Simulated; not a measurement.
TiAs

```
Ti As
1.0
     3.68335    0.00000    0.00000
     0.00000    3.68335    0.00000
     0.00000    0.00000    2.98224
Ti As
1 1
Cartesian
  0.0000 0.0000 0.0000
  1.8417 1.8417 0.0000
```

Space group P4/mmm; a generated structure, not necessarily the stable one.

These are results of Kohn-Sham DFT of a periodic cell, BLYP, built-in PAW, not measurements.

What can the converged valence pseudo-density and electron localisation function tell about the bonding?

Ti–As (2.60 Å): ρ at the midpoint is about 0.36 e/Å³; the ELF is about 0.50 at the midpoint.

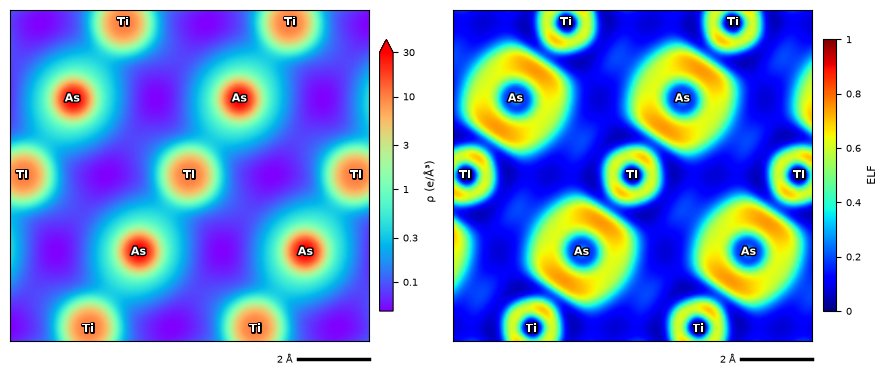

Computed valence pseudo-density and electron localisation function on the (111) plane of the conventional cell, in this order. 

Core electrons are frozen (PAW), and the valence fields are smoothed inside the atomic spheres.

Timing: the BLYP cell relaxation behind this (2 atoms in its input) took 9.9 s of wall time on 2 threads of Arm Neoverse V2, with a peak memory of 0.37 GiB. The host was shared, so the time is rough. The program was a development build.
